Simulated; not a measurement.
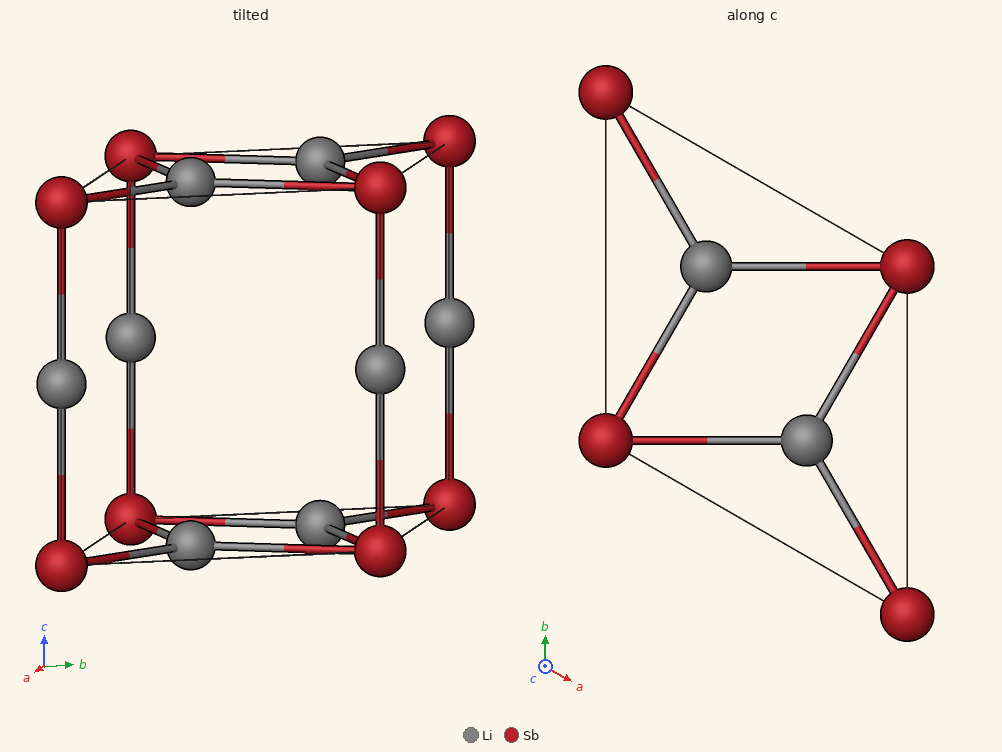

Ball-and-stick drawing of the structure, looking slightly off an axis and along the c axis. The conventional unit cell is outlined; an atom on or near a face, edge or corner is repeated at each equivalent position. Cell: a = 4.85 Å, b = 4.85 Å, c = 5.31 Å, α = 90.00°, β = 90.00°, γ = 120.00°.

The cell started as a structure type filled with these elements by a generator (whether the compound takes this form wasn't checked). Earlier steps of the study may have refined or changed the cell and positions. The program was used for an electronic-structure calculation on it.

> Describe the arrangement of the atoms.

Composition: Li3Sb. The atoms follow space group P6/mmm (No. 191); the Bravais lattice is primitive hexagonal. Atoms per cell: 4 (3 Li, 1 Sb). The coordination shell of Sb holds eight Li at about 2.7 to 2.8 Å. The bonds build a three-dimensional framework.

The calculation used an electronic-structure code, DFT PBE, scalar-relativistic, plane waves, PAW, with an energy cutoff of 420 eV, a 6×6×6 mesh of k-points, Gaussian smearing of 0.02 eV, no spin polarisation.

> What is the band gap, if any?

A semiconductor at this level, with a gap of 0.89 eV, indirect.

> Predict the Bader charges.

Li +0.85 e; Sb -2.54 e.

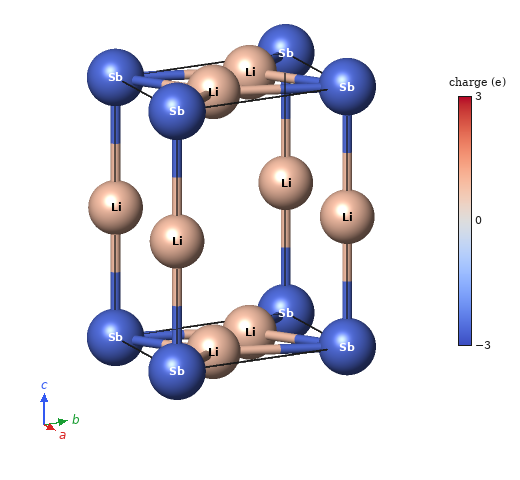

The atoms coloured by those charges. The run's cell of 4 atoms is drawn.

> Is the structure relaxed at this level of theory?

Yes. All forces vanish to within 0.01 eV/Å. The pressure is 0.0 GPa, close to zero.

Time and hardware: the PBE single point behind this (4 atoms in its input) needed 30 s of wall time on one thread of AMD EPYC 9R14 (Zen 4), with a peak memory of 0.47 GiB. Command: `dft run input.yaml --threads 1 --pin off --max-ram 2560MiB --backend cpu --events-out ev --progress --plain --runs-dir out`. The host was shared, and the program was a development build.
